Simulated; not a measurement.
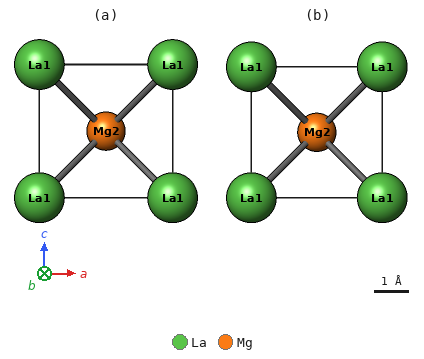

The structure of a crystal of LaMg (a generated structure, set up in Pm-3m) before (left) and after (right) a relaxation, at one scale.

The picture is a ball-and-stick view of the cell of the calculation, seen along the b axis.

These are results of DFT PBEsol, scalar-relativistic, plane waves, PAW, not measurements.

The input:
```yaml
crystal:
  lattice:
    - [3.97817164, 0.0, 0.0]
    - [0.0, 3.97817164, 0.0]
    - [0.0, 0.0, 3.97817164]
  atoms:
    - { symbol: La, position: [0.0, 0.0, 0.0] }
    - { symbol: Mg, position: [0.5, 0.5, 0.5] }
basis:
  ecutwfc: 420
kpoints:
  mp_grid: { grid: [8, 8, 8] }
hamiltonian:
  xc: pbesol
scf:
  occupations: { method: gaussian, width: 0.05 }
output:
  forces: true
  stress: true
  eigenvalues: true
  write_density: true
  write_potential: true
  elf: true
  volumetric_format: npy
relax:
  adjacent_minimum: "off"
  f_tol: 0.005
  max_steps: 80
  cell: { stress_tol: 0.05 }
```

Launched with:
```bash
dft run input.yaml --threads 8 --pin off --max-ram 14336MiB --backend cpu --events-out ev --progress --plain --runs-dir out
```

Question: Describe what moved and what it gained.

Answer: No atom moves by more than 0.005 Å relative to the cell. The drawn cell changes as follows: a = b = c 3.978 → 3.908 Å (−1.8 %); the volume changes by −5.2 %. Near-neighbour distances that change, for instance: La1–Mg2 3.445 → 3.385 Å. The space group stays Pm-3m (No. 221). Over 2 accepted moves (3 points after the start) the energy falls by 18.0 meV per cell of the calculation. All forces vanish by symmetry, so only the cell relaxes. Pressure: −1.73 GPa at the start and 0.02 GPa at the end. At 1 point the geometry stayed and the basis and grid were re-selected for the new cell (energy shift of less than 0.05 meV per cell of the calculation at most each time).

Timing: the PBEsol cell relaxation behind this (2 atoms in its input) took 1.1 s of wall time on 8 threads of Intel Xeon 6975P-C (Granite Rapids), with a peak memory of 0.44 GiB. The host was shared with other jobs. The program was a development build.
